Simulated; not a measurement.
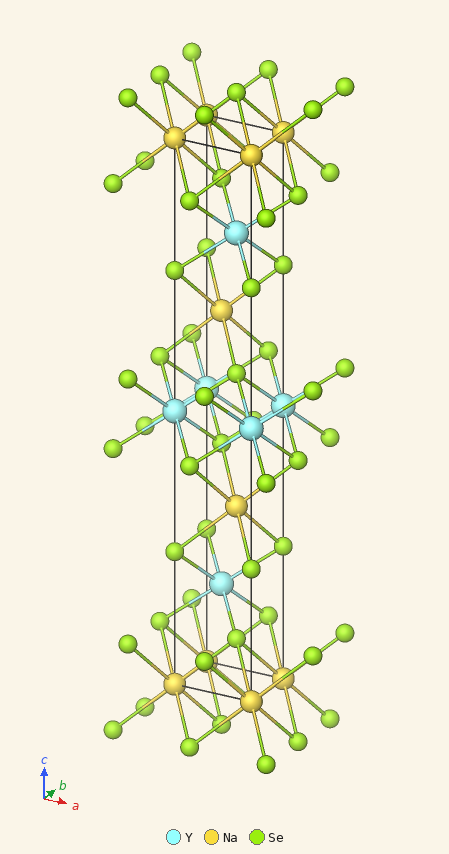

Structure drawing (ball-and-stick), viewed slightly off an axis. One conventional unit cell is framed, with atoms on its boundary repeated. Some neighbours outside the box are added. Cell: a = 4.15 Å, b = 4.15 Å, c = 20.79 Å, α = 90.00°, β = 90.00°, γ = 120.00°.

The model is a generated cell, made by putting these elements into a known structure type (the compound may or may not exist in this form); its atoms and cell weren't optimised. An electronic-structure calculation with the program was run on it.

> Give a description of the structure.

The solid is NaYSe$_{2}$. Space group R-3m (No. 166), lattice rhombohedral (trigonal R). Type of structure: α-NaFeO₂ type. It has 12 atoms to the cell (3 Na, 3 Y, 6 Se). The Y atoms are each bonded to six Se in an octahedral arrangement at about 2.9 Å. Na bonds to six Se in an octahedral arrangement at about 3.0 Å. Se is coordinated by three Y and three Na in a distorted octahedral arrangement (about 2.9 Å to Y, 3.0 Å to Na). With all bonds counted the structure is a three-dimensional framework. Leaving out the bonds to Na, what remains is YSe2 layers parallel to (001).

Calculation details: unnamed code, DFT, PAW plane waves, r2SCAN; plane waves up to 500 eV, k-points about 0.25 Å⁻¹ apart, Fermi-Dirac smearing of 0.054 eV, no spin polarisation.

> How large a gap does the method give, if there is one?

A semiconductor at this level, with a gap of 2.39 eV on the k-mesh.

> State the Bader charges by element.

Na +0.87 e; Y +1.98 e; Se -1.42 e.

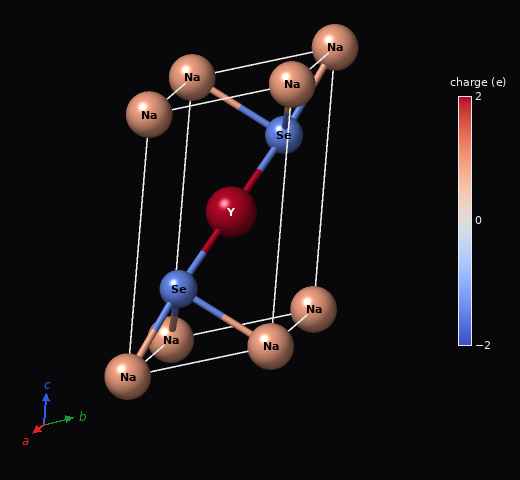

The atoms coloured by those charges. The run's cell of 4 atoms is drawn, so axes and origin can differ from the first picture.

> Is this the optimised geometry for these settings?

No. The largest force is 0.15 eV/Å, on Se. The pressure is 0.0 GPa, close to zero. The stress isn't hydrostatic: its largest component is 0.3 GPa in size.

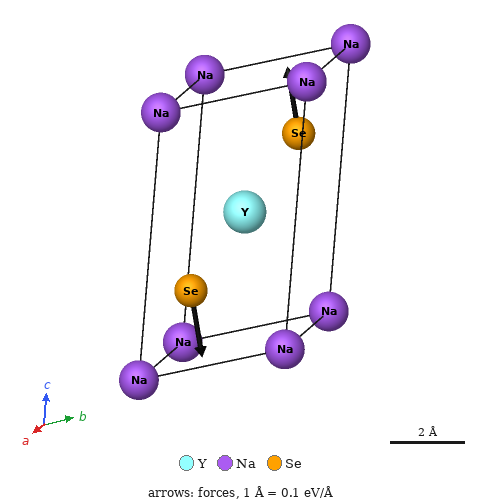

The forces as arrows. The run's cell of 4 atoms is drawn, so axes and origin can differ from the first picture.

Time and hardware: the run behind this (4 atoms in its input) needed 34 s of wall time on one thread (processor not recorded). The program was a development build.
